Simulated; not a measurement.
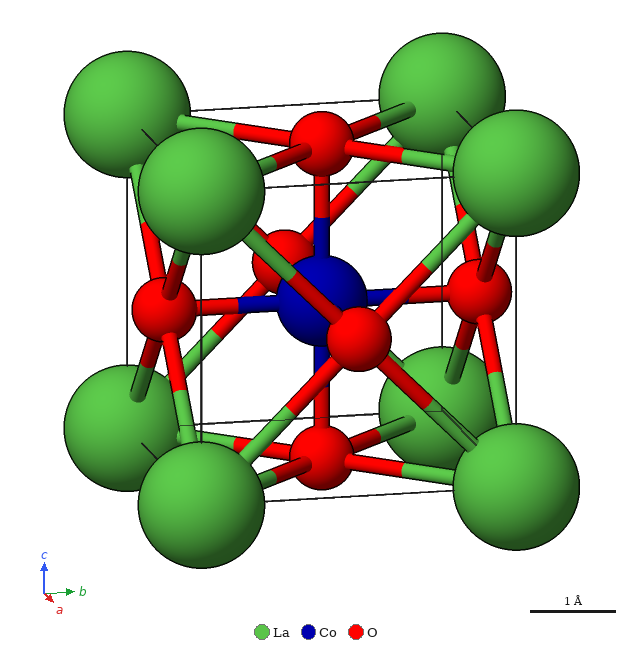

This ball-and-stick model is shown slightly off an axis. The wireframe shows the conventional unit cell.

LaCoO3, cubic perovskite, space group Pm-3m (No. 221), a = 3.837 Å, b = 3.837 Å, c = 3.837 Å, α = 90.00°, β = 90.00°, γ = 90.00°. It derives from a structure type known for this compound. Earlier steps of the study may have refined or changed the cell and positions. The program was used for an electronic-structure calculation on it.

This one geometry was computed with an electronic-structure code (DFT, plane waves, PAW) at four levels of theory: PBE with spin-orbit coupling, PBEsol, PBE and LDA.

### Which level gives the highest pressure at this volume, and what does that say about its equilibrium volume?

Highest: PBE with spin-orbit coupling (0.0 GPa) and PBE (0.0 GPa), which points to the largest equilibrium volume. Lowest, with the smallest volume: LDA (-14.0 GPa). Levels within 0.5 GPa of each other can't be told apart.

### How does the band gap change with the level of theory?

All levels give a metal.

### Collect the results in a table.

| level | cutoff (eV) | k-mesh of the run's cell | gap (eV) | pressure (GPa) | absolute moment (μB/atom) |
| --- | --- | --- | --- | --- | --- |
| PBE with spin-orbit coupling | 420 | 8×8×8 | metal | 0.0 | 0.34 |
| PBEsol | 420 | 8×8×8 | metal | -8.0 | 0.34 |
| PBE | 420 | 8×8×8 | metal | 0.0 | 0.34 |
| LDA | 420 | 8×8×8 | metal | -14.0 | 0.33 |

Gaps are taken on the k-mesh, the band path or extra points of each run.

Run times: 4 timed runs behind this (inputs of 5 atoms) took 2.6 to 51 s of wall time each, on 4 threads of Arm Neoverse V2. Among them: PBEsol single point, 2.6 s; LDA single point, 3 s; PBE single point with spin-orbit coupling, 51 s. Launch command: `dft run input.yaml --threads 4 --pin off --max-ram 8192MiB --backend cpu --events-out ev --progress --plain --runs-dir out`. Each time covers all that its run computed. The hosts were shared, so the times are rough. The program was a development build.
